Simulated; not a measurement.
System: EuN, space group Amm2 (No. 38) (cell built by us, not taken from a database).

Starting cell:
```xyz
2
Lattice="3.4356 0.0000 0.0000 -1.7178 3.0063 0.0000 0.0000 0.0000 3.1294" Properties=species:S:1:pos:R:3 pbc="T T T"
Eu    0.0000   -0.0279    0.0000
N     1.7178    1.0300    1.5647
```

One of the inputs:
```
crystal:
  lattice:
    - [3.4355693563, 0.0, 0.0]
    - [-3.4355693563, 6.0126523241, 0.0]
    - [0.0, 0.0, 3.1293902671]
  atoms:
    - { symbol: Eu, position: [0.9953627667, 0.9953627668, 0.0], spin: 6.0 }
    - { symbol: "N", position: [0.6713038999, 0.1713038999, 0.5] }
    - { symbol: Eu, position: [0.9953627667, 0.4953627668, 0.0], spin: -6.0 }
    - { symbol: "N", position: [0.6713038999, 0.6713038999, 0.5] }
basis:
  ecutwfc: 420
  ecutrho_ratio: 4
kpoints:
  mp_grid: { grid: [10, 5, 10] }
hamiltonian:
  xc: pbe
  hubbard: { sites: [{ species: Eu, l: f, u_eff: 6.0 }] }
scf:
  occupations: { method: gaussian, width: 0.05 }
  lower_state_search: "off"
output:
  forces: true
  stress: true
  eigenvalues: true
  populations: true
  hubbard: { sites: [{ species: Eu, l: f }] }
magnetization:
  spin_polarized: true
checkpoint:
  read: start.run
  write: ck
  compress: false
  write_wavefunctions: false
  write_every: 100000
```

Command:
```bash
dft run input.yaml --threads 2 --pin off --max-ram 2662MiB --backend cpu --events-out ev --progress --plain --runs-dir out
```

Method: plane-wave density functional theory, PAW datasets, Gaussian smearing 0.05 eV: magnetic starts at the geometry given; energies counted from the first row's state on a like mesh; signs (u up, d down) over the magnetic atoms in order; propagation vectors in reciprocal vectors of the given cell. Level: PBE+U, collinear spin. Hubbard U_eff: Eu 6 eV.

```json
{"setting": "PAW set", "value": "soft_2"}
{"setting": "wave cutoff", "value": "420 eV"}
{"setting": "k mesh of first row", "value": "10×10×10"}
```

Key: 1 = ferromagnetic (signs u); 2 = no spin polarisation; 3 = antiferromagnetic, doubled cell, propagation vector 0, 0, 1/2 (signs ud); 4 = antiferromagnetic, doubled cell, propagation vector 0, 1/2, 0 (signs ud); 5 = antiferromagnetic, doubled cell, propagation vector 0, 1/2, 1/2 (signs ud); 6 = small parallel starting moments (signs u).

Predict the energy relative to the first start of each magnetic start.

Among these starts the lowest are no. 1 and no. 6, which are equal within what the calculation resolves; the next, no. 4, is 2 meV/atom higher.

```json
{"magnetic start": "no. 1", "energy relative to the first start (meV/atom)": "0", "largest moment (μB)": "6.094", "pressure (GPa)": "0.09", "gap on the k mesh (eV)": "0.000"}
{"magnetic start": "no. 2", "energy relative to the first start (meV/atom)": "3272", "largest moment (μB)": "0.000", "pressure (GPa)": "-3.44", "gap on the k mesh (eV)": "0.086"}
{"magnetic start": "no. 3", "energy relative to the first start (meV/atom)": "5", "largest moment (μB)": "6.069", "pressure (GPa)": "-0.33", "gap on the k mesh (eV)": "0.000"}
{"magnetic start": "no. 4", "energy relative to the first start (meV/atom)": "2", "largest moment (μB)": "6.080", "pressure (GPa)": "-0.26", "gap on the k mesh (eV)": "0.050"}
{"magnetic start": "no. 5", "energy relative to the first start (meV/atom)": "7", "largest moment (μB)": "6.061", "pressure (GPa)": "-0.29", "gap on the k mesh (eV)": "0.000"}
{"magnetic start": "no. 6", "energy relative to the first start (meV/atom)": "0", "largest moment (μB)": "6.094", "pressure (GPa)": "0.09", "gap on the k mesh (eV)": "0.000"}
```

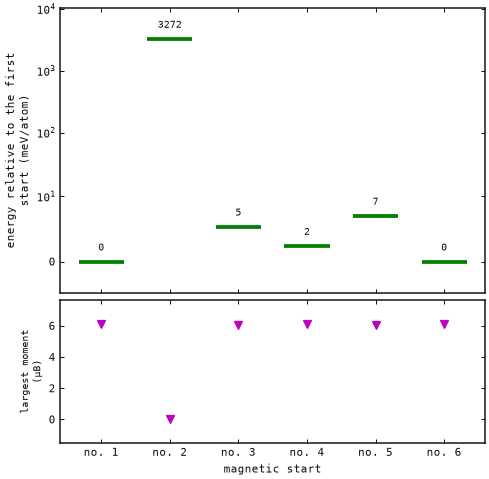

The energy axis is linear near zero and logarithmic beyond.

Wall time of the runs, where recorded: PBE+U single point (5 runs, 2 to 4 atoms), 7.5 to 15 s each; PBE+U fixed-volume relaxation (2 atoms), 40 s. They ran on 2 threads of AMD EPYC 9R45 (Zen 5). The times give a sense of scale, and aren't a controlled comparison. The hosts were shared, and the program was a development build.
